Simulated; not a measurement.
In (I4/mmm, No. 139): coordinates from a relaxation at fixed volume with DFT r2SCAN, scalar-relativistic, plane waves, PAW.

Space group I4/mmm (No. 139). a = 3.257 Å, b = 3.257 Å, c = 5.100 Å, α = 90.00°, β = 90.00°, γ = 90.00°
```json
{"atom": "In", "site": "2a", "symmetry": "4/mmm", "x": "0.0000", "y": "0.0000", "z": "0.0000"}
```

What will a map of the projected electrostatic potential along [100] show? Computed as the sum of neutral-atom potentials (tabulated electron scattering factors, B = 0.8 Å²) projected along the beam and smoothed by 0.25 Å; brighter is more positive. The display is stretched by a gamma of 0.6; percentages refer to the linear signal.

Answer. The columns repeat on a centred rectangular net of 3.26 × 5.10 Å (plane group c2mm). All columns are alike (In). The shortest distance between visible columns is 3.03 Å in projection. Along the beam the structure repeats every 3.26 Å (by the cell; the image doesn't show it).

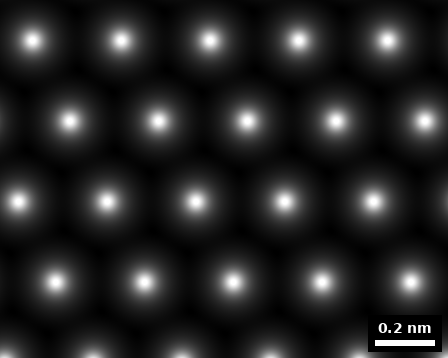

The simulated image.

What mean inner potential do neutral atoms give for this crystal?

Answer. About 18 V (the sum of the forward scattering factors over the cell volume; bonding usually lowers the true value).

A run of the r2SCAN fixed-volume relaxation behind this took 27 s on 2 threads (processor not recorded). The program was a development build.
